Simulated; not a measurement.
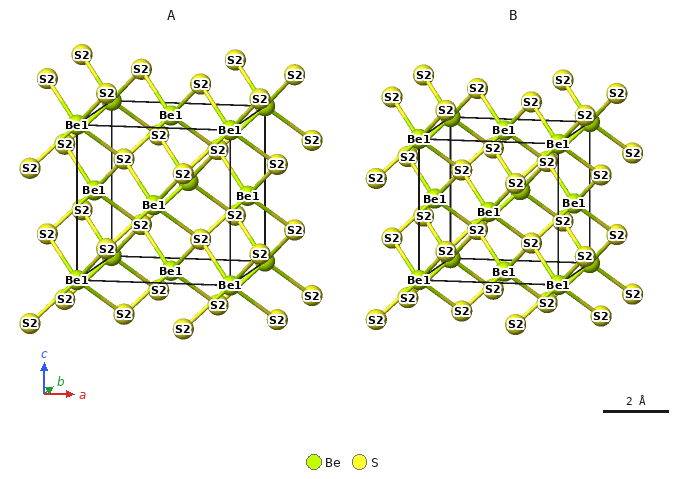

Two geometries of a crystal of BeS (built on the zincblende type), drawn at one scale. One is the start of a relaxation, the other its converged end. The picture is a ball-and-stick view of the conventional cell (4 times the calculation's cell), seen slightly off an axis. Lengths and directions refer to the drawn axes.

Theory: DFT, PBE, plane waves, PAW. Settings: plane-wave cutoff 420 eV; k-point mesh 10 × 10 × 10; occupations fermi dirac; smearing width 0.02 eV; no spin polarisation; cell and atoms relaxed; force threshold 0.005 eV/Å.

### Which geometry has the lower energy?

Structure A is the relaxed one. After 5 accepted moves (7 points after the start) the energy has fallen by 409 meV per atom. All forces vanish by symmetry, so only the cell relaxes. Pressure: 45.49 GPa at the start and 0.00 GPa at the end. At 2 points the geometry stayed and the basis and grid were re-selected for the new cell (energy shift of 1.4 meV per atom at most each time). The atoms keep their places relative to the cell (all moves are under 0.005 Å). The volume changes by +33.2 %, with a = b = c 4.432 → 4.876 Å (+10.0 %). Among the contacts that change: Be1–S2 1.919 → 2.111 Å. The space group stays F-43m (No. 216).

Run time: the PBE relaxation behind this (2 atoms in its input) took 4.8 s on 2 threads of Arm Neoverse V1, with a peak memory of 0.29 GiB. Command: `dft run input.yaml --threads 2 --pin off --max-ram 2211MiB --backend cpu --events-out ev --progress --plain --runs-dir out`. The host was shared, so the time is rough. The program was a development build.
